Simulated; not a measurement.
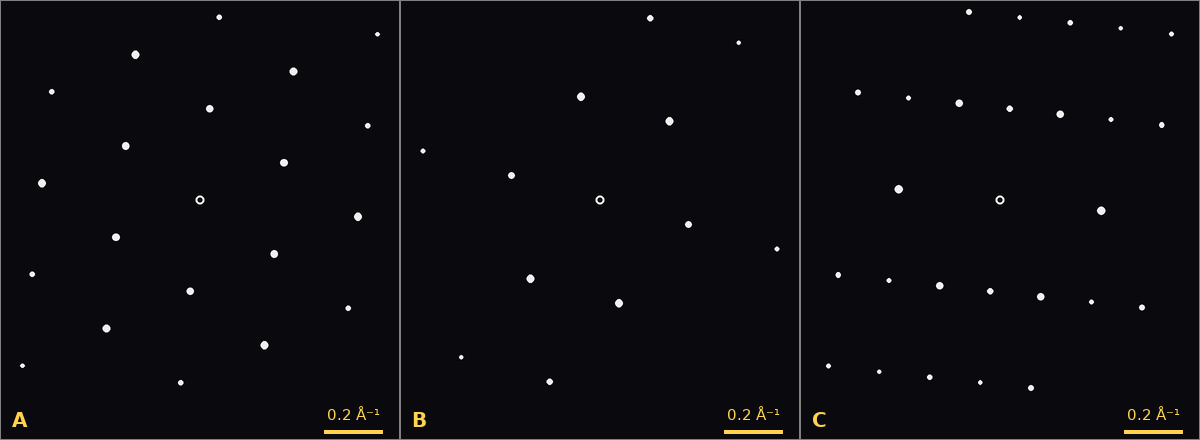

Computed electron diffraction patterns, 300 kV, single scattering only, B = 0.5 Å².

All three come from Y, space group P6_3/mmc (No. 194), a = 3.59 Å, c = 5.61 Å (hexagonal axes). Structure: the end point of a relaxation with the program, DFT, PBEsol, plane waves (420 eV) with PAW, scalar-relativistic; the starting structure was generated, so it need not be a known form of this composition.

```cif
data_structure
_symmetry_space_group_name_H-M 'P6_3/mmc'
_symmetry_Int_Tables_number 194
_cell_length_a 3.5943
_cell_length_b 3.5943
_cell_length_c 5.6107
_cell_angle_alpha 90.000
_cell_angle_beta 90.000
_cell_angle_gamma 120.000
_cell_volume 62.77
loop_
_atom_site_label
_atom_site_type_symbol
_atom_site_symmetry_multiplicity
_atom_site_Wyckoff_symbol
_atom_site_fract_x
_atom_site_fract_y
_atom_site_fract_z
_atom_site_occupancy
Y1 Y 2 c 0.66667 0.33333 0.75000 1
```

### Assign the zone axes [001], [100], [101] to A, B and C.

A is [001]: hexagonal net of 1 -1 0 at d = 3.11 Å and 1 0 0 at d = 3.11 Å, at 60.0°. B is [101]: centred rectangular net of 0 1 0 at d = 3.11 Å and 1 0 -1 at d = 2.72 Å, at 64.1°. C is [100]: rectangular net of 0 0 1 (itself extinct) at d = 5.61 Å and 0 1 0 at d = 3.11 Å, at 90.0°.

The PBEsol relaxation behind this (2 atoms in its input) needed 95 s of wall time on 2 threads of Intel Xeon Platinum 8259CL (Skylake/Cascade Lake). The host was shared, and the program was a development build.
